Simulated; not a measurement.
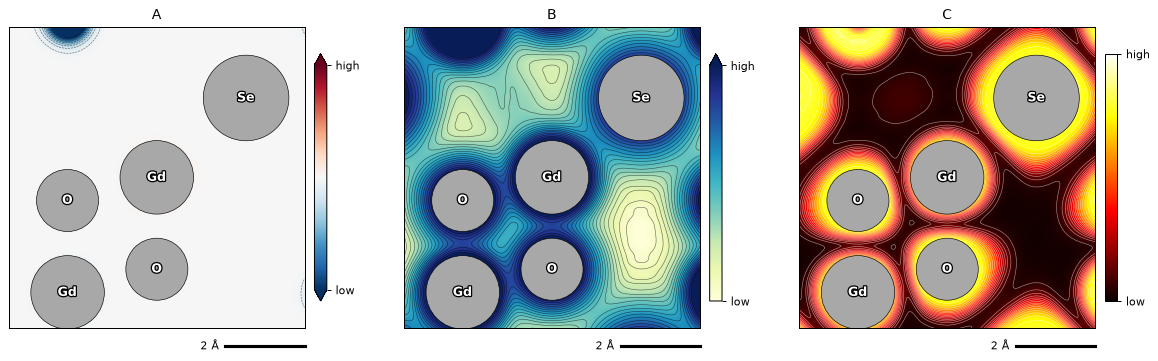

Gd$_{2}$SeO$_{2}$: 3 fields on the (010) plane of the cell of the magnetic structure, with unlabelled colour scales. Grey discs cover the atomic cores.

Space group P-3m1 (the run itself found P21/m); started from the Ce2O2S prototype; spin-polarised.

Theory: DFT r2SCAN, scalar-relativistic, plane waves, PAW.

### The panels show electron localisation function, spin density and valence pseudo-density in some order. Assign them.

Panel A: spin density (confined to the magnetic sites and close to zero elsewhere). Panel B: valence pseudo-density. Panel C: electron localisation function. From the grid: Gd–O (2.32 Å): ρ is about 0.47 e/Å³ halfway; the ELF peaks at about 0.85 in the valence shell of O, 0.6 Å from its nucleus, and drops to about 0.15 between the two atoms; no shared electron pair shows on this line. Gd–Se (3.02 Å): ρ is about 0.21 e/Å³ halfway; the ELF is about 0.25 at the midpoint and 0.10 at its lowest between the atoms: no shared electron pair shows on this line.

Cost: the r2SCAN single point behind this (10 atoms in its input) took 81 s of wall time on 4 threads of Arm Neoverse V1, with a peak memory of 2.1 GiB. The host was shared with other jobs. The program was a development build.
